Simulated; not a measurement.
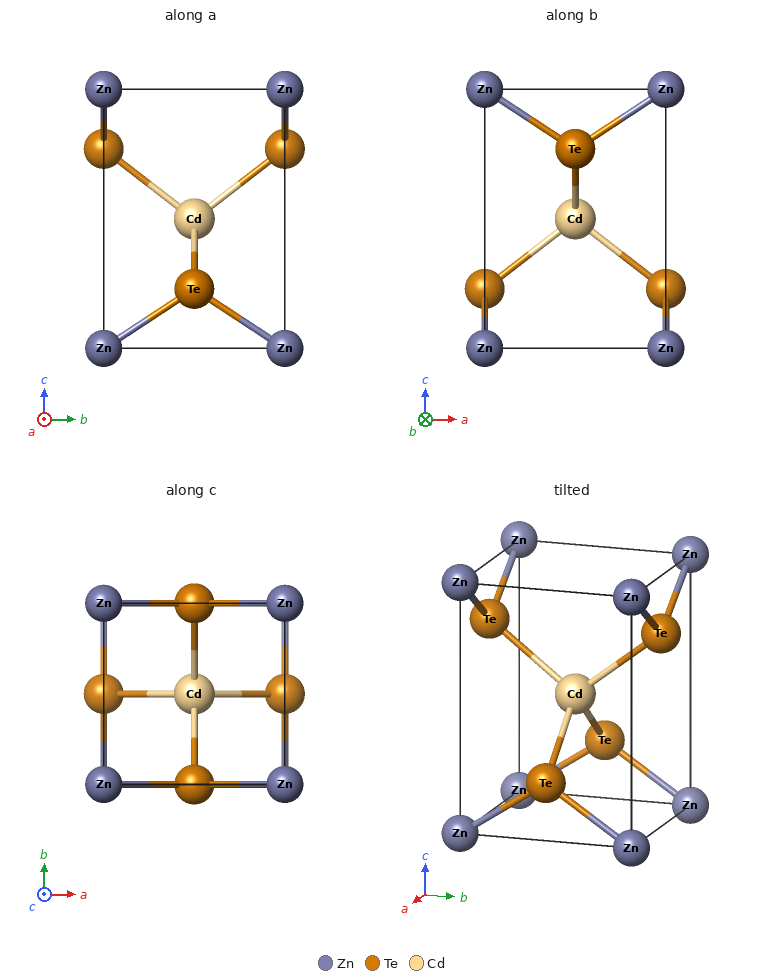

View along the a axis, along the b axis, along the c axis and slightly off an axis, drawn as a ball-and-stick model. One conventional unit cell is outlined, and atoms on its boundary appear in each equivalent place.

Lattice parameters: a = 4.464 Å, b = 4.464 Å, c = 6.382 Å, α = 90.00°, β = 90.00°, γ = 90.00°.

> Turn the picture into a table of Wyckoff sites, with free fractional coordinates to two decimals.

Space group P-4m2 (No. 115).
```
atom  site     x     y     z
  Zn    1a  0.00  0.00  0.00
  Te    2g  0.00  0.50  0.23
  Cd    1c  0.50  0.50  0.50
```

It goes back to a structure type filled with these elements by a generator (whether the compound takes this form wasn't checked). Earlier steps of the study may have refined or changed the cell and positions. A calculation with the program used it as input.
